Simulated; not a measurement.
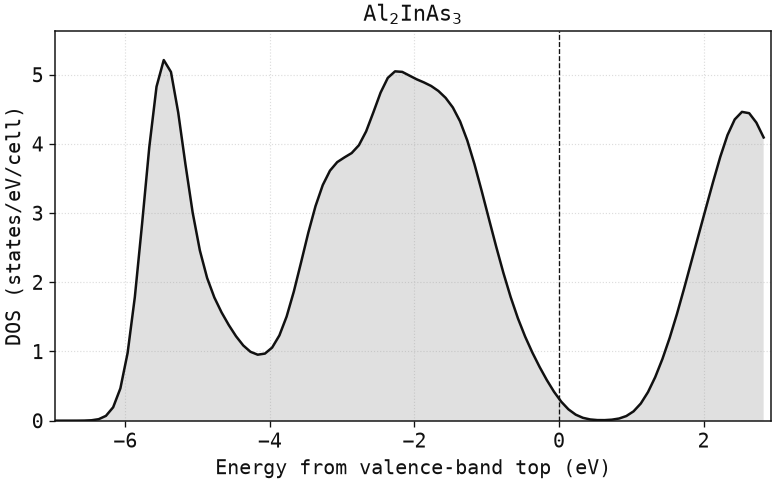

Density of states. Energies are counted from the top of the valence band. The DOS curve is built from the levels of the k mesh with Gaussians 0.55 eV wide, which also blur the band edges; ripples of that width can come from the mesh.

System: Al2InAs3 (ordered alloy on zincblende lattice), space group P3m1 (No. 156), 6 atoms in the cell, relaxed with r2SCAN.

```cif
data_structure
_symmetry_space_group_name_H-M 'P 1'
_symmetry_Int_Tables_number 1
_cell_length_a 4.1134
_cell_length_b 4.1134
_cell_length_c 10.0909
_cell_angle_alpha 90.000
_cell_angle_beta 90.000
_cell_angle_gamma 120.000
_cell_volume 147.86
loop_
_atom_site_label
_atom_site_type_symbol
_atom_site_fract_x
_atom_site_fract_y
_atom_site_fract_z
_atom_site_occupancy
Al1 Al 0.00000 0.00000 0.99348 1
Al2 Al 0.66667 0.33333 0.67261 1
In1 In 0.33333 0.66667 0.33518 1
As1 As 0.66667 0.33333 0.91672 1
As2 As 0.33333 0.66667 0.59665 1
As3 As 0.00000 0.00000 0.23537 1
```

PBE, built-in PAW set, no spin polarisation, no spin-orbit coupling, 12×12×4 k mesh, 420 eV cutoff.

### Metal or insulator, going by the density of states?

There is a gap; over the k points computed it is 0.84 eV (direct to within 0.02 eV).

Spin-orbit coupling is left out, which matters for In and As. LDA, GGA and most meta-GGA functionals understate gaps. The cell was built by a generator and needn't be a form met in nature.

Cost: the PBE band structure behind this (6 atoms in its input) took 4.8 s on 4 threads of AMD EPYC 9B45 (Zen 5), with a peak memory of 0.66 GiB. The command was `dft run input.yaml --threads 4 --pin off --max-ram 6451MiB --backend cpu --events-out ev --progress --plain --runs-dir out`. The host was shared, and the program was a development build.
